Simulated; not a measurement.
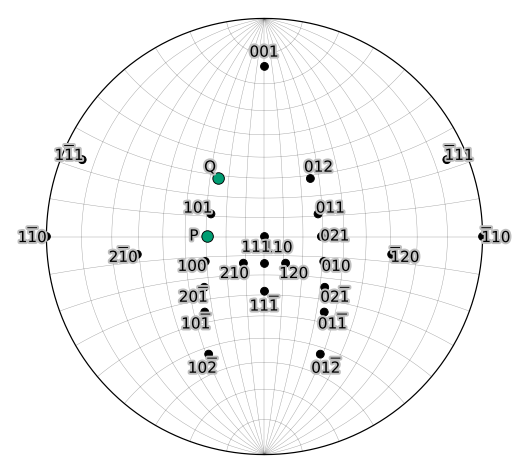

Stereographic projection of plane normals (upper hemisphere) centred on (1 1 1). Crystal: TaSe2, the end point of a relaxation with DFT PBE+D3(BJ), scalar-relativistic, plane waves, PAW; the starting structure was generated, so it need not be a known form of this composition. Geometry calculated from the standardised cell; symmetry tolerance 0.002 Å.

a = 3.424 Å, b = 3.424 Å, c = 6.824 Å, α = 90.00°, β = 90.00°, γ = 120.00°.

Question: Index the poles marked P, Q.

Answer: P is (2 0 1), in four indices (2 0 −2 1), 29.2° from the centre; Q is (1 0 2), in four indices (1 0 −1 2), 37.5° from the centre.

Question: What is the angle between the normals of (−1 1 1) and (1 1 1), and what are their d_hkl = 1/|g|?

Answer: 84.4°; d = 2.720 Å and 1.661 Å.

Timing: the PBE+D3(BJ) cell relaxation behind this (3 atoms in its input) needed 94 s of wall time on one thread of Arm Neoverse V2, with a peak memory of 0.55 GiB. The host was shared with other jobs. The program was a development build.
